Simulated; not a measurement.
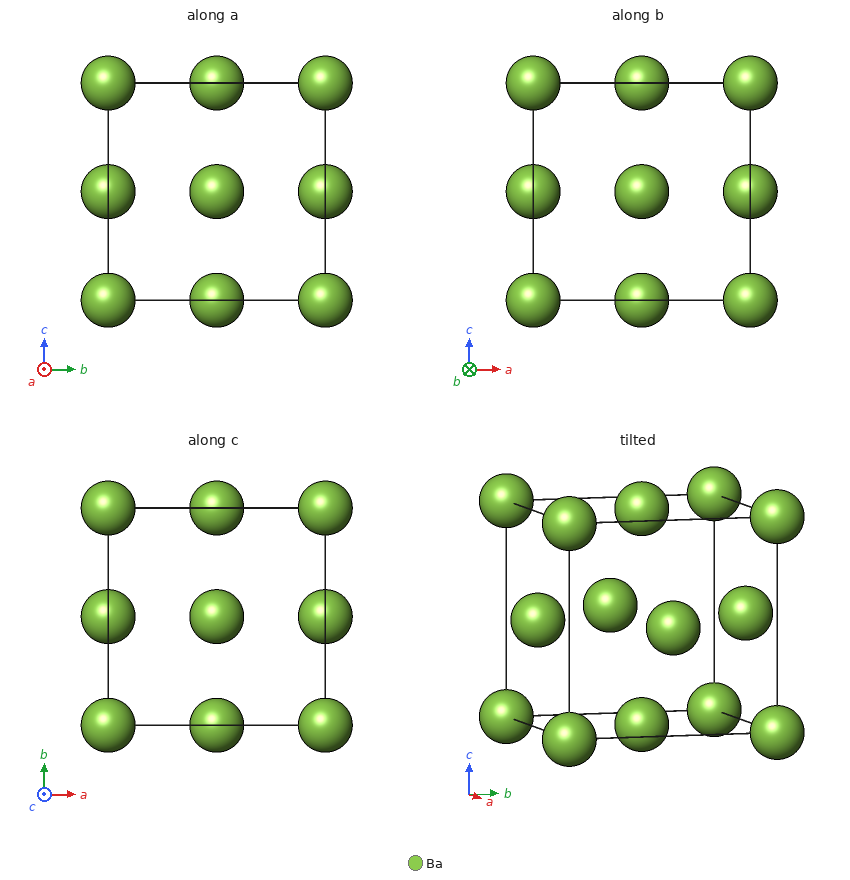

We look at a spheres-only model of the crystal along the a axis, along the b axis, along the c axis and slightly off an axis. Thin lines show the conventional unit cell, with boundary atoms drawn in all their periodic places.

Lattice parameters: a = 6.6896 Å, b = 6.6896 Å, c = 6.6896 Å, α = 90.000°, β = 90.000°, γ = 90.000°.

### Set out the cell and atoms as a CIF in P1 with every atom of the cell.

```cif
data_structure
_symmetry_space_group_name_H-M 'P 1'
_symmetry_Int_Tables_number 1
_cell_length_a 6.6896
_cell_length_b 6.6896
_cell_length_c 6.6896
_cell_angle_alpha 90.000
_cell_angle_beta 90.000
_cell_angle_gamma 90.000
_cell_volume 299.37
loop_
_atom_site_label
_atom_site_type_symbol
_atom_site_fract_x
_atom_site_fract_y
_atom_site_fract_z
_atom_site_occupancy
Ba1 Ba 0.0000 0.0000 0.0000 1
Ba2 Ba 0.0000 0.5000 0.5000 1
Ba3 Ba 0.5000 0.0000 0.5000 1
Ba4 Ba 0.5000 0.5000 0.0000 1
```

Its origin is a structure type filled with this element by a generator (whether the element takes this form wasn't checked). Earlier steps of the study may have refined or changed the cell and positions. A calculation with the program used it as input.

The RPBE equation of state behind this took 1.5 s of wall time on 2 threads of Intel Xeon Platinum 8488C (Sapphire Rapids). The command was `dft run input.yaml --threads 2 --pin off --max-ram 5120MiB --backend cpu --events-out ev --progress --plain --runs-dir out`. The host was shared with other jobs. The program was a development build.
